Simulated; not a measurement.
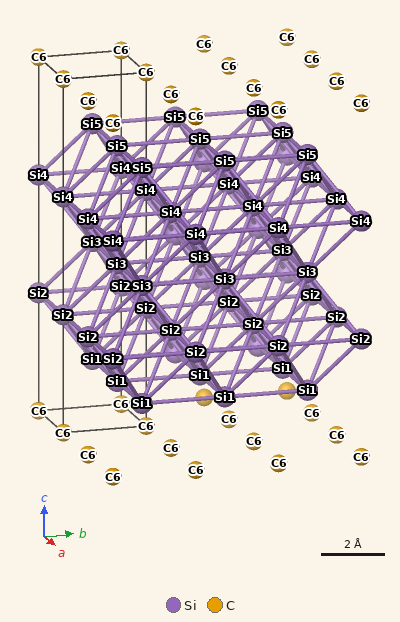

Figure 1. The structure (ball-and-stick view of the cell of the calculation, repeated 3 × 3 × 1, seen slightly off an axis; atoms are numbered from 1 in the order of the input). An atom can appear more than once, as a periodic image.

**What a change does: single-point calculation on Si5C**

System: Si5C (6 atoms in the cell).
Method of run 1: DFT PBE, scalar-relativistic, plane waves, PAW, spin-polarised.

The structure was made by a generator, so it may or may not be a known phase. Text and figures count atoms from 1; the logs count them from 0 in places.

### Input file, run 1
```yaml
crystal:
  lattice:
    - [2.7558119, 0.0, 0.0]
    - [0.0, 2.7558119, 0.0]
    - [0.0, 0.0, 11.69191969]
  atoms:
    - { symbol: Si, position: [0.5, 0.5, 0.16666667] }
    - { symbol: Si, position: [0.0, 0.0, 0.33333333] }
    - { symbol: Si, position: [0.5, 0.5, 0.5] }
    - { symbol: Si, position: [0.0, 0.0, 0.66666667] }
    - { symbol: Si, position: [0.5, 0.5, 0.83333333] }
    - { symbol: C, position: [0.0, 0.0, 0.0], spin: 1.0 }
basis:
  ecutwfc: 420
kpoints:
  mp_grid: { grid: [6, 6, 2] }
hamiltonian:
  xc: pbe
scf:
  occupations: { method: gaussian, width: 0.1 }
  lower_state_search: "off"
output:
  forces: true
  stress: true
  eigenvalues: true
  populations: true
magnetization:
  spin_polarized: true
```

Launched with:
```bash
dft run input.yaml --threads 1 --pin off --max-ram 2560MiB --backend cpu --events-out ev --progress --plain --runs-dir out
```

Hardware: 1 thread of Intel Xeon @ 2.50GHz (Skylake/Cascade Lake), 189 GiB of memory available, shared host.

### Output, shortened to warnings, some set-up lines, iterations and results (run 1)
```
WARN: the starting moments were not kept: the SCF closed with an absolute magnetisation of 1.7e-5 μB, where they sum to 1 μB in size (1 site). That is at most 0.1 of that sum. Measured as dr2_m measures the in/out step, that magnetisation stands 1.1e-11 eV from none, at or under the dr2_threshold of 1.0e-7 eV: it is no larger than a step whose dr2_m would equal this threshold. The system may hold …
Basis set: ecut = 420 eV, 1779 PW (Γ), exchange–correlation on 40×40×160 points (8 copies of the dense FFT grid, shifted against one another)
Symmetry: 16 space group operations
k-points: 20 of 72
Initial density: superposition of atomic densities (chi_scale 0.1, normalization cell, long waves 38 % of neutral atoms (reshape's long-wave potential 1.38 eV rms, cloud 1.87 Å wide))
[...]
SCF iter   1: F=—  HF=-3424.338186 eV  |F-HF|=—  |Δ(HF+E_count)|=         —  Δρ=4.20e-2 (↑4.20e-2 ↓2.02e-2)  dr2=4.76e1  dr2_m=1.54e-1  M=0.320 μB ∫|m|=0.376 μB  β_m=0.30  …
SCF iter   2: F=—  HF=-3422.822119 eV  |F-HF|=—  |Δ(HF+E_count)|=    1.52e0  Δρ=2.06e-2 (↑2.06e-2 ↓1.22e-2)  dr2=1.45e1  dr2_m=5.13e-2  M=0.460 μB ∫|m|=0.472 μB  β_m=0.30  …
SCF iter   3: F=—  HF=-3422.589623 eV  |F-HF|=—  |Δ(HF+E_count)|=   2.32e-1  Δρ=2.17e-2 (↑1.47e-2 ↓2.17e-2)  dr2=1.11e1  dr2_m=1.68e-2  M=0.395 μB ∫|m|=0.484 μB  β_m=0.30  …
SCF iter   4: F=—  HF=-3422.231197 eV  |F-HF|=—  |Δ(HF+E_count)|=   3.58e-1  Δρ=1.39e-2 (↑1.39e-2 ↓4.63e-3)  dr2=1.93e0  dr2_m=3.15e-2  M=0.273 μB ∫|m|=0.337 μB  β_m=0.30  …
SCF iter   5: F=—  HF=-3422.422422 eV  |F-HF|=—  |Δ(HF+E_count)|=   1.91e-1  Δρ=1.97e-2 (↑1.31e-2 ↓1.97e-2)  dr2=4.26e0  dr2_m=1.20e-2  M=0.242 μB ∫|m|=0.345 μB  β_m=0.30  …
[... 15 lines ...]
SCF iter  21: F=—  HF=-3422.191567 eV  |F-HF|=—  |Δ(HF+E_count)|=   1.01e-7  Δρ=7.56e-6 (↑7.56e-6 ↓6.47e-6)  dr2=2.84e-6  dr2_m=1.14e-9  M=-0.000 μB ∫|m|=0.000 μB  β_m=0.45  …
SCF iter  22: F=-3422.191567 eV  HF=-3422.191567 eV  |F-HF|=6.50e-10  |Δ(HF+E_count)|=   1.01e-7  Δρ=9.83e-7 (↑9.83e-7 ↓9.63e-7)  dr2=1.12e-9  dr2_m=7.09e-10  M=-0.000 μB …
SCF iter  23: F=-3422.191567 eV  HF=-3422.191567 eV  |F-HF|=4.09e-12  |Δ(HF+E_count)|=   2.52e-9  Δρ=2.66e-7 (↑2.66e-7 ↓2.57e-7)  dr2=1.27e-10  dr2_m=5.18e-11  M=-0.000 μB …
SCF iter  24: F=-3422.191567 eV  HF=-3422.191567 eV  |F-HF|=3.73e-10  |Δ(HF+E_count)|=  2.24e-10  Δρ=1.85e-7 (↑1.33e-7 ↓1.85e-7)  dr2=4.18e-10  dr2_m=8.56e-12  M=-0.000 μB …
SCF 1 converged in 24 iterations: F = -3422.191567 eV  dr2 = 4.18e-10
SCF converged after 24 iterations
Magnetization: -0.0000 μB (12.0000 up, 12.0000 down)
Absolute magnetization: 0.0000 μB (∫|ρ↑−ρ↓|, with the PAW one-centre terms)
Spin contamination: 0.0000 ħ² per cell (⟨S²⟩ above its minimum at these occupations)
Per-site moments (μB) at R_I (Å): [(-2.516686774318403e-6, 1.1367723858693188), (-1.3673191882983129e-6, 1.1367723858693188), (-1.4886095566687168e-6, 1.13677240875), (-1.3673191883134278e-6, 1.136772385869319), (-2.51668677430988e-6, 1.136772385869319), (-3.6527268842329714e-7, 1.13677240875)]
Free energy (F): -3422.191567 eV
Harris-Foulkes:  -3422.191567 eV  (|F-HF|=3.73e-10)
Internal energy: -3422.166338 eV  (E = F + TS)
E sigma→0 (E₀):  -3422.178953 eV
Entropy (-TS):   -0.025229 eV (-4.205 meV/atom)
Fermi energy:    9.032433 eV
--- Per-component energies (eV) ---
  E_band       = 86.725664
  E_kinetic    = 271.062756
  E_local      = -75.695029  (includes V_loc(G=0)·N_el)
  E_nonlocal   = 154.186656
  E_hartree    = 19.695133
  E_xc         = -321.298917
  E_vxc        = -289.514338  (∫ρ·V_xc dr)
  E_paw        = -2656.996790  (= ΣΔE_a)
  E_vpaw       = -12.704644  (= ΣTr[D̂ρ^β])
  E_aug_tail   = 0.000040  (compensation charges beyond the density's cutoff)
  E_ewald      = -813.120188
  E_smearing   = -0.025229  (= −TS)
  E_closure    = -0.000000  (closes the sum)
  Σ components = -3422.191567   (vs F -3422.191567, Δ=0.00e0)
--- Forces (eV/Å), atoms counted from 1 ---
  atom   1  Si     0.00000000     0.00000000    -1.23908049
  atom   2  Si    -0.00000000     0.00000000    -0.07652676
  atom   3  Si     0.00000000    -0.00000000     0.00000000
  atom   4  Si     0.00000000     0.00000000     0.07652676
  atom   5  Si    -0.00000000     0.00000000     1.23908049
  atom   6  C     -0.00000000     0.00000000     0.00000000
  max |Σ_I F_I| component: 8.95e-30 eV/Å
--- Stress (GPa, compression-positive) ---
       -6.458878       0.000000       0.000000
        0.000000      -6.458878       0.000000
        0.000000       0.000000     -13.591469
  P = ⅓ Tr σ = -8.8364 GPa (-88.364 kbar)
--- Löwdin populations: 6 sites ---
  site symbol       q [e]    m [muB]
     0     Si      3.7087    -0.0000
     1     Si      3.8959    -0.0000
     2     Si      3.8986    -0.0000
     3     Si      3.8959    -0.0000
     4     Si      3.7087    -0.0000
     5      C      4.3811    -0.0000
  spilling = 0.021293 (of n_electrons = 24.000000)
```

For run 2 the input was changed thus:
```diff
-    - { symbol: C, position: [0.0, 0.0, 0.0], spin: 1.0 }
+    - { symbol: C, position: [0.0, 0.0, 0.0] }
-  populations: true
-magnetization:
-  spin_polarized: true
```

Predict how the results change.

The energy is the same within 0.01 meV per atom. The SCF takes 8 iterations against 24. On the same kind of shared host run 2 took about 0.22 times as long. The two runs start from different initial densities, which also moves the count.

### Output, shortened to warnings, some set-up lines, iterations and results (run 2)
```
Basis set: ecut = 420 eV, 1779 PW (Γ), exchange–correlation on 40×40×160 points (8 copies of the dense FFT grid, shifted against one another)
Symmetry: 16 space group operations
k-points: 20 of 72
Initial density: superposition of atomic densities (neutral atoms: chi_scale 0, normalization atom), corrected by the library's trained network
[...]
SCF iter   1: F=—  HF=-3422.191774 eV  |F-HF|=—  |Δ(HF+E_count)|=         —  Δρ=3.02e-3  dr2=2.30e-2  ethr=1.77e-3  ⟨swp⟩=6.8  Hψ=4768  notcnv=0  defer=15
SCF iter   2: F=—  HF=-3422.191979 eV  |F-HF|=—  |Δ(HF+E_count)|=   2.06e-4  Δρ=1.95e-3  dr2=1.30e-2  ethr=9.58e-5  ⟨swp⟩=1.0  Hψ=640  notcnv=0  defer=17
SCF iter   3: F=—  HF=-3422.191884 eV  |F-HF|=—  |Δ(HF+E_count)|=   9.57e-5  Δρ=9.90e-4  dr2=5.61e-3  ethr=5.41e-5  ⟨swp⟩=1.1  Hψ=388  notcnv=0  defer=17
SCF iter   4: F=—  HF=-3422.191560 eV  |F-HF|=—  |Δ(HF+E_count)|=   3.24e-4  Δρ=5.28e-4  dr2=1.03e-3  ethr=2.34e-5  ⟨swp⟩=1.0  Hψ=385  notcnv=0  defer=17
SCF iter   5: F=—  HF=-3422.191627 eV  |F-HF|=—  |Δ(HF+E_count)|=   6.73e-5  Δρ=3.22e-4  dr2=1.66e-3  ethr=4.27e-6  ⟨swp⟩=1.4  Hψ=396  notcnv=0  defer=17
SCF iter   6: F=—  HF=-3422.191537 eV  |F-HF|=—  |Δ(HF+E_count)|=   9.04e-5  Δρ=8.71e-5  dr2=6.86e-5  ethr=4.27e-6  ⟨swp⟩=1.1  Hψ=387  notcnv=0  defer=17
SCF iter   7: F=—  HF=-3422.191568 eV  |F-HF|=—  |Δ(HF+E_count)|=   3.10e-5  Δρ=2.87e-5  dr2=8.77e-6  ethr=2.86e-7  ⟨swp⟩=1.0  Hψ=385  notcnv=0  defer=17
SCF iter   8: F=-3422.191567 eV  HF=-3422.191567 eV  |F-HF|=6.07e-8  |Δ(HF+E_count)|=   2.90e-7  Δρ=3.41e-6  dr2=6.63e-8  ethr=4.17e-10  ⟨swp⟩=8.4  Hψ=2378  notcnv=0
SCF 1 converged in 8 iterations: F = -3422.191567 eV  dr2 = 6.63e-8
SCF converged after 8 iterations
Free energy (F): -3422.191567 eV
Harris-Foulkes:  -3422.191567 eV  (|F-HF|=6.07e-8)
Internal energy: -3422.166338 eV  (E = F + TS)
E sigma→0 (E₀):  -3422.178953 eV
Entropy (-TS):   -0.025229 eV (-4.205 meV/atom)
Fermi energy:    9.032437 eV
--- Per-component energies (eV) ---
  E_band       = 86.725735
  E_kinetic    = 271.062231
  E_local      = -75.693832  (includes V_loc(G=0)·N_el)
  E_nonlocal   = 154.186639
  E_hartree    = 19.694377
  E_xc         = -321.298869
  E_vxc        = -289.514273  (∫ρ·V_xc dr)
  E_paw        = -2656.996737  (= ΣΔE_a)
  E_vpaw       = -12.704547  (= ΣTr[D̂ρ^β])
  E_aug_tail   = 0.000040  (compensation charges beyond the density's cutoff)
  E_ewald      = -813.120188
  E_smearing   = -0.025229  (= −TS)
  E_closure    = -0.000000  (closes the sum)
  Σ components = -3422.191567   (vs F -3422.191567, Δ=0.00e0)
--- Forces (eV/Å), atoms counted from 1 ---
  atom   1  Si    -0.00000000     0.00000000    -1.23898667
  atom   2  Si    -0.00000000     0.00000000    -0.07649522
  atom   3  Si     0.00000000     0.00000000     0.00000000
  atom   4  Si     0.00000000     0.00000000     0.07649522
  atom   5  Si     0.00000000     0.00000000     1.23898667
  atom   6  C     -0.00000000     0.00000000     0.00000000
  max |Σ_I F_I| component: 2.22e-16 eV/Å
--- Stress (GPa, compression-positive) ---
       -6.458932       0.000000      -0.000000
        0.000000      -6.458932      -0.000000
       -0.000000      -0.000000     -13.591570
  P = ⅓ Tr σ = -8.8365 GPa (-88.365 kbar)
```

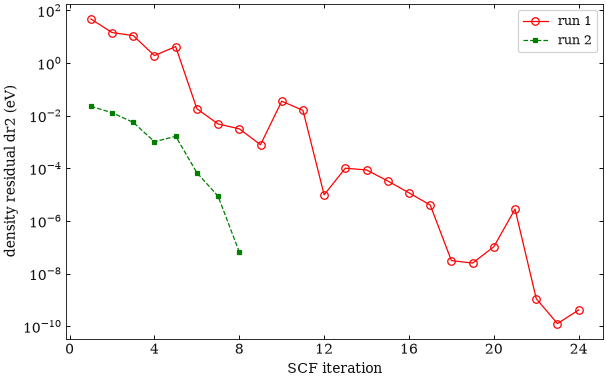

Figure 2. Convergence of the two runs: density residual dr2 against the SCF iteration. Run 1 takes 24 iterations in all, and run 2 takes 8.

### The two runs side by side

| quantity | run 1 | run 2 |
| --- | --- | --- |
| outcome | converged | converged |
| free energy per atom (eV) | −570.3653 | −570.3653 |
| energy per atom, smearing taken to zero (eV) | −570.3632 | −570.3632 |
| gap on the mesh (eV) | 0.00 | 0.00 |
| net moment of the cell (μB) | 0.00 | – |
| absolute moment of the cell (μB) | 0.00 | – |
| pressure (GPa) | −8.84 | −8.84 |
| largest force (eV/Å) | 1.239 | 1.239 |
| SCF iterations | 24 | 8 |
| irreducible k-points | 20 | 20 |
| plane waves at Γ | 1779 | 1779 |
| wall time (shared host) | 25 s | 5.5 s |

For run 1: Warnings: starting moments were lost or changed.
